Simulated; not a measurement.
# Energy of Cr along an even scaling of the cell

System: Cr (1 atom in the cell).
Method: DFT, BLYP, plane waves (420 eV) with PAW, scalar-relativistic, no spin polarisation.

The 5 runs differ only in the geometry, by an even scaling of the cell at fixed fractional positions.

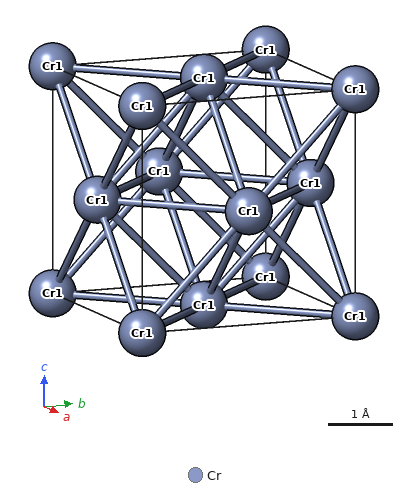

Figure 1. The structure of run 3 (ball-and-stick view of the cell 4 times as large as that of the calculation, set on its symmetry axes, seen slightly off an axis; atoms are numbered from 1 in the order of the input).

### Input of run 3
```yaml
crystal:
  lattice:
    - [0.0, 1.8314286076, 1.8314286076]
    - [1.8314286076, 0.0, 1.8314286076]
    - [1.8314286076, 1.8314286076, 0.0]
  atoms:
    - { symbol: Cr, position: [0.0, 0.0, 0.0] }
hamiltonian:
  xc: blyp
  pseudopotentials:
    kind: paw
    paw:
      Cr: "pseudopotentials/Cr.paw"
basis:
  ecutwfc: 420
  fft_grid_basis: typed
kpoints:
  mp_grid: { grid: [17, 17, 17], shift: [0, 0, 0] }
magnetization:
  spin_polarized: false
scf:
  occupations: { method: fermi_dirac, width: 0.1 }
  lower_state_search: "off"
output:
  stress: true
```

Run 4 differs from it as follows:
```diff
-    - [0.0, 1.8314286076, 1.8314286076]
-    - [1.8314286076, 0.0, 1.8314286076]
-    - [1.8314286076, 1.8314286076, 0.0]
+    - [0.0, 1.8555291162, 1.8555291162]
+    - [1.8555291162, 0.0, 1.8555291162]
+    - [1.8555291162, 1.8555291162, 0.0]
```

### Results, with one run withheld

```csv
run,volume per atom (Å³),"free energy per atom, from the lowest run given (meV)",pressure (GPa)
1,10.811,148.07,35.94
2,11.794,14.13,9.56
3,12.286,0.00,−0.02
4,12.777,?,?
5,13.760,97.34,−19.12
```

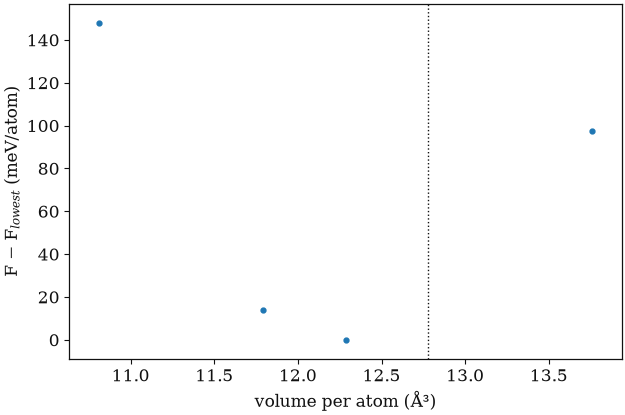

Figure 2. Free energy per atom of the runs given; the dotted line marks run 4.

Fit the runs given and predict run 4.

A quadratic polynomial in V^(−2/3) (the Birch–Murnaghan form), fitted to the 4 runs given, misses them by at most 0.18 meV per atom. With x = V^(−2/3) − 0.18987 Å⁻², it reads F = 2.1773 + 2226.9 x + 5.268e+05 x² (meV per atom). At run 4 it gives 11.89 meV per atom, and the run itself gives 12.37. The slope of the fit gives a pressure −dF/dV of −7.71 GPa there, and the run prints −7.78 GPa. The two needn't agree exactly: the fit is approximate, and the printed stress carries an error of its own. The fit has its minimum at 12.292 Å³ per atom, where V d²F/dV² gives 215 GPa: the bulk modulus at this level, since symmetry fixes the shape and the positions.

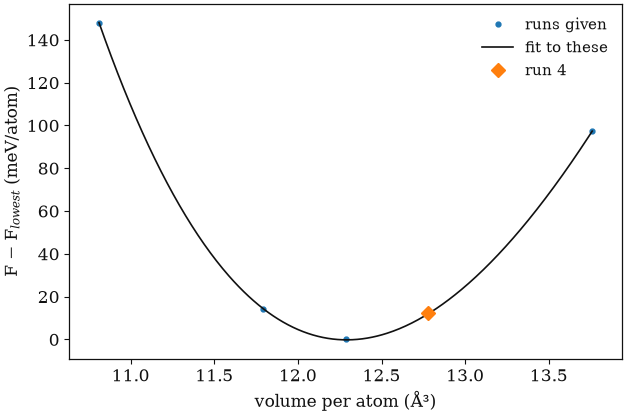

Figure 3. The fit and the withheld run.

### Output, shortened to warnings, some set-up lines, iterations and results (run 4)
```
Basis set: ecut = 420 eV, 259 PW (Γ), exchange–correlation on 36×36×36 points (8 copies of the dense FFT grid, shifted against one another)
Symmetry: 48 space group operations
k-points: 165 of 4913
Initial density: superposition of atomic densities (neutral atoms: chi_scale 0, normalization atom), corrected by the library's trained network
[...]
SCF iter   1: F=—  HF=-3384.251409 eV  |F-HF|=—  |Δ(HF+E_count)|=         —  Δρ=3.16e-2  dr2=1.09e-1  ethr=1.77e-3  ⟨swp⟩=3.8  Hψ=8764  notcnv=0
SCF iter   2: F=—  HF=-3384.239586 eV  |F-HF|=—  |Δ(HF+E_count)|=   1.18e-2  Δρ=2.24e-2  dr2=4.20e-2  ethr=7.76e-4  ⟨swp⟩=3.0  Hψ=4808  notcnv=0
SCF iter   3: F=—  HF=-3384.226383 eV  |F-HF|=—  |Δ(HF+E_count)|=   1.32e-2  Δρ=3.16e-3  dr2=7.32e-4  ethr=3.00e-4  ⟨swp⟩=2.6  Hψ=3319  notcnv=0
SCF iter   4: F=—  HF=-3384.226565 eV  |F-HF|=—  |Δ(HF+E_count)|=   1.82e-4  Δρ=2.78e-4  dr2=2.24e-6  ethr=5.23e-6  ⟨swp⟩=2.0  Hψ=2944  notcnv=0
SCF iter   5: F=—  HF=-3384.226569 eV  |F-HF|=—  |Δ(HF+E_count)|=   3.02e-6  Δρ=5.61e-5  dr2=1.10e-7  ethr=1.60e-8  ⟨swp⟩=2.1  Hψ=2584  notcnv=0
SCF iter   6: F=-3384.226569 eV  HF=-3384.226569 eV  |F-HF|=2.75e-10  |Δ(HF+E_count)|=   1.35e-7  Δρ=2.49e-6  dr2=2.77e-10  ethr=7.14e-10  ⟨swp⟩=4.0  Hψ=5207  notcnv=0
SCF 1 converged in 6 iterations: F = -3384.226569 eV  dr2 = 2.77e-10
SCF converged after 6 iterations
Free energy (F): -3384.226569 eV
Harris-Foulkes:  -3384.226569 eV  (|F-HF|=2.75e-10)
Internal energy: -3384.163482 eV  (E = F + TS)
E sigma→0 (E₀):  -3384.195026 eV
Entropy (-TS):   -0.063086 eV (-63.086 meV/atom)
Fermi energy:    17.513161 eV
--- Per-component energies (eV) ---
  E_band       = -164.219242
  E_kinetic    = 342.215769
  E_local      = -1269.156783  (includes V_loc(G=0)·N_el)
  E_nonlocal   = 78.931339
  E_hartree    = 548.788187
  E_xc         = -137.408352
  E_vxc        = -174.801437  (∫ρ·V_xc dr)
  E_paw        = -1204.111288  (= ΣΔE_a)
  E_vpaw       = -238.985453  (= ΣTr[D̂ρ^β])
  E_aug_tail   = 0.000350  (compensation charges beyond the density's cutoff)
  E_ewald      = -1743.437494
  E_core_change = 0.014790  (= ΣΔE_core)
  E_smearing   = -0.063086  (= −TS)
  E_closure    = 0.000000  (closes the sum)
  Σ components = -3384.226569   (vs F -3384.226569, Δ=0.00e0)
--- Stress (GPa, compression-positive) ---
       -7.776598       0.000000       0.000000
        0.000000      -7.776598      -0.000000
       -0.000000       0.000000      -7.776598
  P = ⅓ Tr σ = -7.7766 GPa (-77.766 kbar)
```

Notes: The run has no spin polarisation, so a magnetic state may lie lower.

Run times: 5 timed runs behind this (BLYP equation of state) needed 0.99 to 1.5 s of wall time each (median 1 s), on 2 threads (processor not recorded). The program was a development build.
